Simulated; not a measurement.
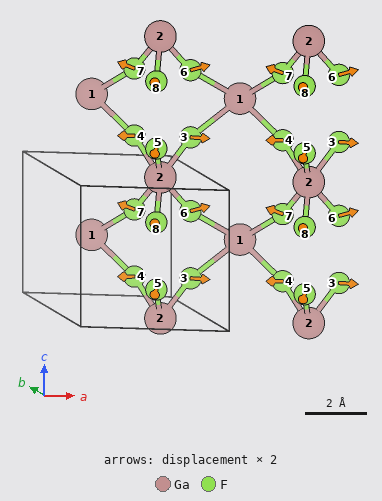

A relaxation of a crystal of GaF₃ (a generated structure, set up in P-6m2) (coarse preliminary run). The starting structure is drawn; orange arrows show the displacements (the part carried along by the change of the cell is left out), magnified 2 times.

The picture is a ball-and-stick view of the cell of the calculation, repeated 2 × 1 × 2 with one cell outlined, seen slightly off an axis.

Computed with DFT PBE, scalar-relativistic, plane waves, PAW. Set-up: plane-wave cutoff 420 eV; k-point mesh 6 × 6 × 4; occupations gaussian; smearing width 0.1 eV; no spin polarisation; cell and atoms relaxed; force threshold 0.04 eV/Å; at most 70 steps.

Q: Which element moves most?

A: Fluorine: up to 0.37 Å, against 0.00 Å for gallium.

Q: What did the optimiser do to the structure, and how much energy did it gain?

A: The largest moves relative to the cell, 0.37 Å, are those of F3, F4, F5, F6, F7 and F8. F4 goes along [−3 3 −1]. Ga stays in place. The volume changes by +12.1 %, with a = b 4.935 → 5.160 Å (+4.6 %), c 4.805 → 4.927 Å (+2.5 %). Some distances before and after: Ga2–F3 1.658 → 1.933 Å, Ga1–F3 2.108 → 1.933 Å. Bond angles that change, for instance: F3–Ga2–F6 98.7° → 79.2°, Ga1–F3–Ga2 163.5° → 180.0°, F3–Ga2–F4 68.7° → 83.7°. The space group (tolerance 0.01 Å) goes from P-6m2 (No. 187) to P6_3/mmc (No. 194). After 5 accepted moves (7 points after the start) the energy has fallen by 1455 meV per atom. The largest force component goes from 13 to 0.0017 eV/Å. The pressure goes from 52.87 to 0.20 GPa. At 2 points the geometry stayed and the basis and grid were re-selected for the new cell (energy shift of 11.7 meV per atom at most each time). Cost: 81 s on 1 thread of Arm Neoverse V1, on a shared host, peak memory 0.37 GiB.
